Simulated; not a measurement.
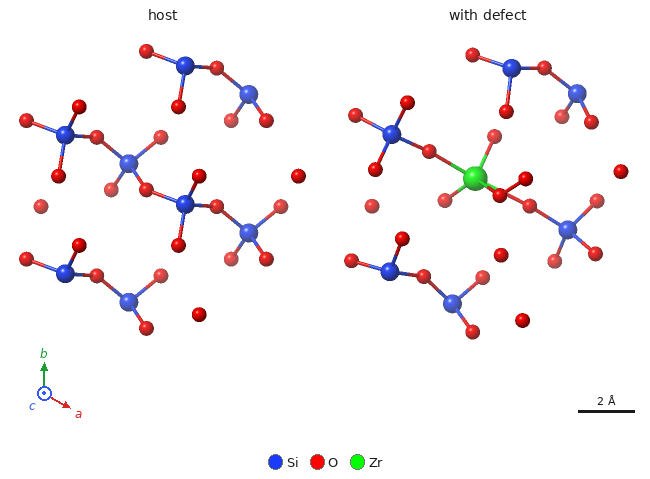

Left: perfect SiO2. Right: the same region with a pair of point defects, after relaxing the atoms in a supercell of 72 sites. The picture is a ball-and-stick view of the atoms within 5.4 Å of one point, in a slice 5.0 Å thick across the line of sight, seen along the c axis.

The calculation used an electronic-structure code, DFT, PBEsol, PAW, plane waves. Settings: plane-wave cutoff 420 eV; k-point mesh 1 × 1 × 1; mesh shifted by (0.25, 0.25, 0.25); collinear spin. Fermi-Dirac smearing of 0.01 eV. The axes drawn are those of the host's conventional cell.

### Which defect is it?

A silicon atom is replaced by zirconium and a silicon atom is taken out (a vacancy), the two sites 3.1 Å apart.

The charge state of the cell is 0.

### What does the relaxation do around it?

In the host the Si atom has 4 O at 1.62 Å; the Zr atom ends with 4 O at 1.91 to 2.18 Å. Around the empty Si site the host had 4 O at 1.62 Å; after relaxation the nearest atoms are 1 O at 0.86 Å. Of the host's atoms, an oxygen atom moves furthest from its site, by 1.71 Å. The Zr atom itself moves about 0.99 Å from where it was put, the exact value depending on how a shift of the host is counted. The cell's net moment is 2.00 μB.

Time and hardware: the PBEsol relaxation behind this (71 atoms in its input) took 36 s of wall time on one NVIDIA GB200 GPU, with 8 threads of Arm Neoverse V2. Command: `dft run in.yaml --threads 8 --pin off --max-ram 118750MiB --runs-dir r --events-out ev --progress --plain --backend cuda --devices 0, --max-vram 170GiB`. The machine was shared with other jobs. The program was a development build.
